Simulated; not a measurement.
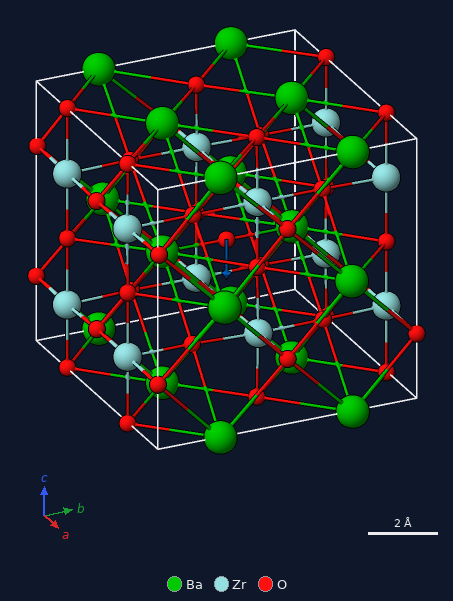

A relaxation of a defect cell of composition Ba8Zr8O25. The starting structure is drawn; blue arrows show the displacements, at their true length.

The picture is a ball-and-stick view of the cell of the calculation (origin shifted), seen from a free direction.

These are results of an electronic-structure code, DFT, PBEsol, PAW, plane waves, not measurements. Settings: plane-wave cutoff 420 eV; k-point mesh 1 × 1 × 1; mesh shifted by (0.25, 0.25, 0.25); no spin polarisation; atoms relaxed in a fixed cell; force threshold 0.03 eV/Å; at most 80 steps.

Question: Which element moves most?

Answer: Oxygen: up to 1.31 Å, against 0.14 Å for barium.

Question: Describe the change and its energy.

Answer: The largest move is that of an O atom, 1.31 Å along −c. Largest moves by element: O 1.31 Å, Ba 0.14 Å, Zr 0.10 Å. The lattice vectors keep their values. Near-neighbour distances that change, for instance: O–Zr 3.007 → 2.244 Å, O–Zr 2.949 → 2.240 Å, O–O 2.114 → 1.447 Å, Ba–O 2.996 → 3.642 Å. New near contacts form: O–Zr (2.95 → 2.24 Å), O–Zr (3.01 → 2.24 Å). Bond angles that change, for instance: Ba–O–Ba 179.0° → 114.0°, Zr–O–Zr 179.7° → 142.7°, O–Zr–O 88.6° → 113.4°. The energy falls by 5.328 eV per cell of the calculation in 15 accepted moves (18 points after the start). Largest force component: 5.3 eV/Å at the start, 0.014 eV/Å at the end. The line search rejected the trial step at point 15 of the run, counted from 0. 2 steps only repeated the SCF at the same geometry. The run may lie on a higher electronic state than the lowest, so the end point isn't shown to be the ground-state structure. Cost: 3.1 min on 8 threads of Arm Neoverse-N1, peak memory 1.2 GiB.

Limits of the set-up: the periodic images lie only 8.4 Å apart, so the values are limited by the cell's size.
